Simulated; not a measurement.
Ge

```yaml
crystal:
  lattice:
    - [3.21684, 0.00000, 0.00000]
    - [0.00000, 3.21684, 0.00000]
    - [0.00000, 0.00000, 3.74636]
  atoms:
    - { symbol: Ge, position: [0.00000, 0.00000, 0.50000] }
    - { symbol: Ge, position: [0.50000, 0.50000, 0.00000] }
```

Space group I4/mmm; a generated structure, not necessarily the stable one; computed pressure about −4 GPa in this cell.

Level of theory: Kohn-Sham DFT of a periodic cell, LDA, built-in PAW.

**What can the converged valence pseudo-density and electron localisation function tell about the bonding?**

Ge–Ge (2.95 Å): ρ at the midpoint is about 0.2 e/Å³; the ELF is about 0.40 at the midpoint.

**Metal or insulator at this level of theory?**

It has no gap at the Fermi level at this level of theory.

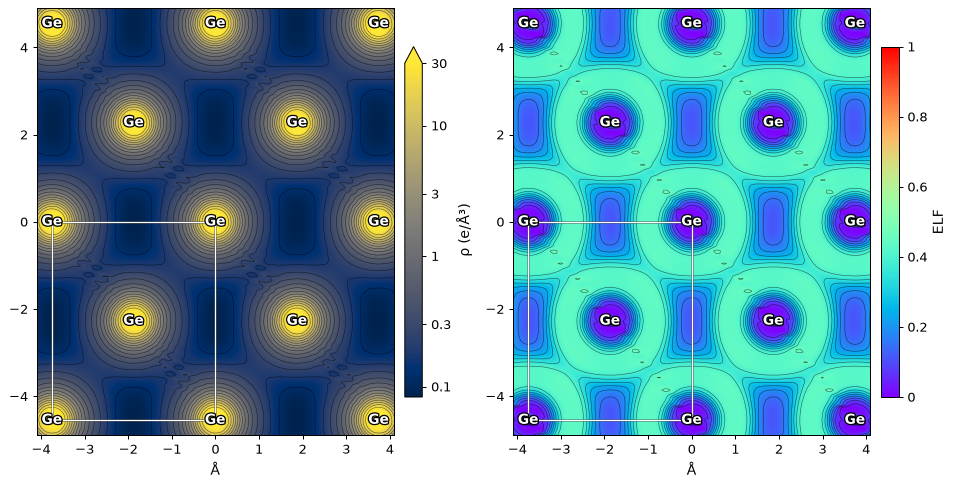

Computed valence pseudo-density and electron localisation function on the (11̄0) plane of the conventional cell, in this order. 

Time and hardware: the LDA band structure behind this took 1.8 s on 2 threads of Arm Neoverse V2, with a peak memory of 0.3 GiB. The host was shared, and the program was a development build.
